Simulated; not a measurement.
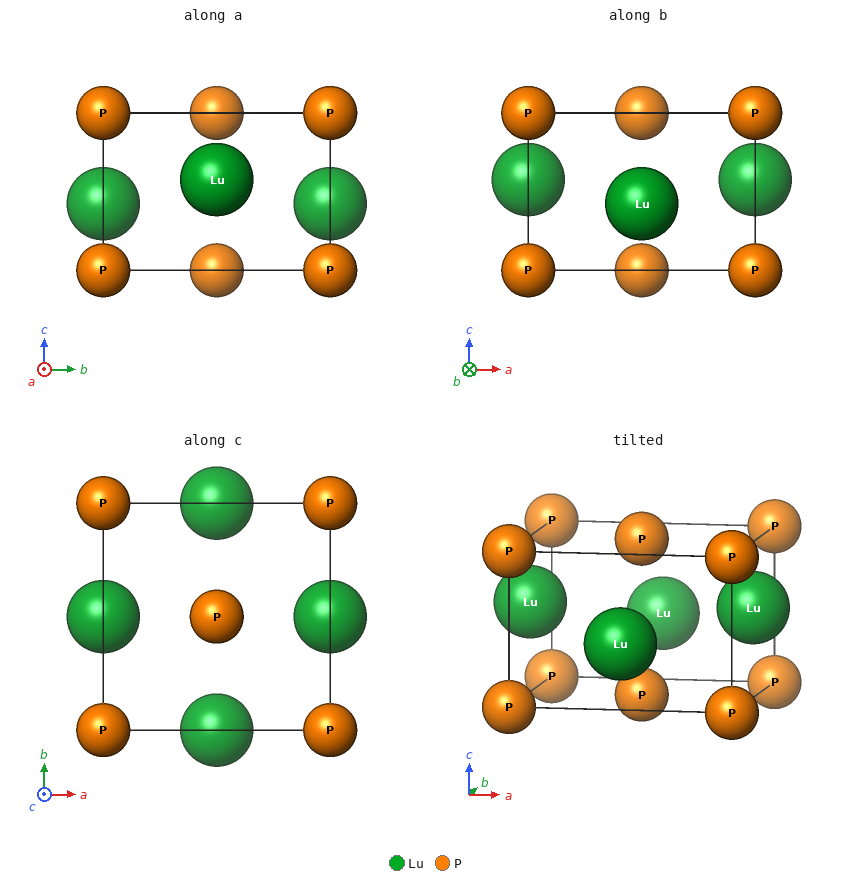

Crystal structure, spheres-only style, seen along the a axis, along the b axis, along the c axis and slightly off an axis. The frame is the conventional unit cell; atoms at its boundary are shown with their periodic copies.

Lattice parameters: a = 4.779 Å, b = 4.779 Å, c = 3.313 Å, α = 90.00°, β = 90.00°, γ = 90.00°. Put a along x and b in the xy plane.

Give the structure in the form of a POSCAR file, with free fractional coordinates to two decimals.

```
Lu P
1.0
     4.779    0.000    0.000
     0.000    4.779    0.000
     0.000    0.000    3.313
Lu P
2 2
Direct
  0.50 0.00 0.42
  0.00 0.50 0.58
  0.00 0.00 0.00
  0.50 0.50 0.00
```

Starting structure: a structure type filled with these elements by a generator (whether the compound takes this form wasn't checked). The geometry was optimised with the program, DFT PBEsol, scalar-relativistic, plane waves, PAW.

Run time: the PBEsol cell relaxation behind this (4 atoms in its input) needed 77 s of wall time on 4 threads (processor not recorded). The program was a development build.
